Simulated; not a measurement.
Given this structure:

```xyz
3
Lattice="3.8149 0.0000 0.0000 -1.9074 3.3038 0.0000 0.0000 0.0000 6.5042" Properties=species:S:1:pos:R:3 pbc="T T T"
Zr    0.0000    0.0000    0.0000
Se    0.0000    2.2025    1.5609
Se    1.9074    1.1013    4.9433
```

Question: Give a crystallographic description of this input.

Answer: The structure is one of ZrSe₂. The symmetry is that of P-3m1 (No. 164), on a primitive hexagonal lattice. Type of structure: cadmium iodide (CdI₂, 1T) type. The cell comprises 1 formula unit: 1 Zr, 2 Se. The polyhedra are ZrSe6 octahedra; they share edges. Each Zr has six Se in an octahedral arrangement at 2.70 Å. Se bonds to three Zr in a trigonal pyramidal arrangement at 2.70 Å. Some metal-metal contacts may not be counted. The contacts within bonding distance build ZrSe2 layers parallel to (001).

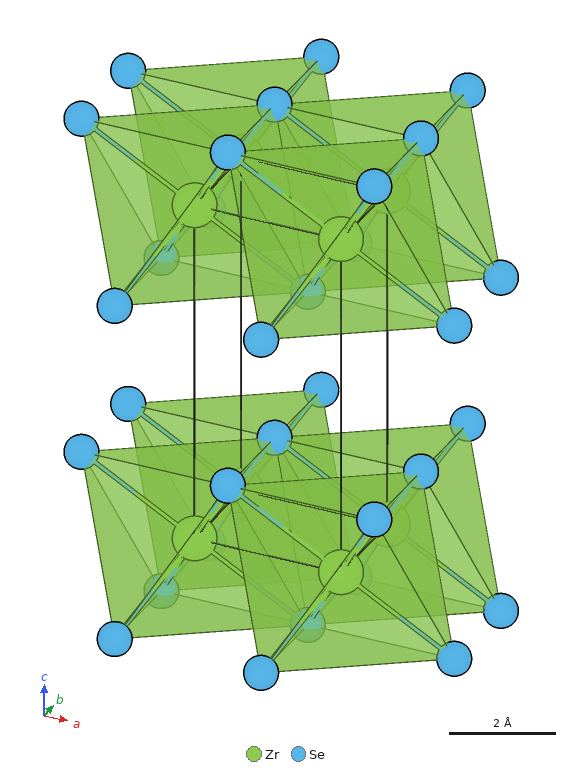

The image is a polyhedral drawing of a crystal, viewed slightly off an axis. The conventional unit cell is drawn as a box. Some atoms of the next cells are drawn as well.

Its origin is a structure type known for this compound. It was relaxed at fixed volume with the program, DFT r2SCAN, scalar-relativistic, plane waves, PAW.

Time and hardware: the r2SCAN fixed-volume relaxation behind this (3 atoms in its input) took 7.7 s on 4 threads of AMD EPYC 9R45 (Zen 5), with a peak memory of 0.76 GiB. Launch command: `dft run input.yaml --threads 4 --pin off --max-ram 7168MiB --backend cpu --events-out ev --progress --plain --runs-dir out`. The host was shared, and the program was a development build.
